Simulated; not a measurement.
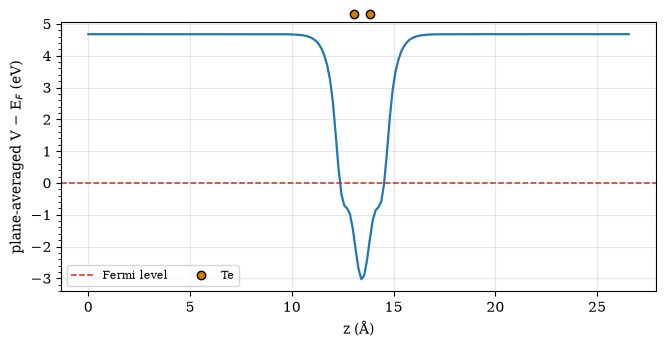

Figure 1: Te. Plane average of the electrostatic potential energy of an electron across the slab. Circles mark the heights of the atoms.

A structure generated by program, which may or may not match a known phase.

Level of theory: DFT PBE, scalar-relativistic, plane waves, PAW.

In a PAW calculation such maps are meaningful between the atoms, not at the nuclei.

```xyz
2
Lattice="4.9671 0.0000 0.0000 -2.4836 4.3017 0.0000 0.0000 0.0000 26.6898" Properties=species:S:1:pos:R:3 pbc="T T T"
Te    0.0000    2.8678    8.3729
Te    2.4836    1.4339    7.6271
```

**How far below the vacuum level is the Fermi level?**

The potential is flat in the vacuum, 4.68 eV above the Fermi level; this is the work function, the same on both faces.

**How thick is the slab, and how wide the vacuum?**

The outermost nuclei are 0.7 Å apart, in 2 atomic planes; the empty part of the cell is 25.9 Å wide.

The PBE cell relaxation behind this (2 atoms in its input) took 1.8 min on one thread of Intel Xeon Platinum 8175M (Skylake/Cascade Lake), with a peak memory of 0.76 GiB. The host was shared, and the program was a development build.
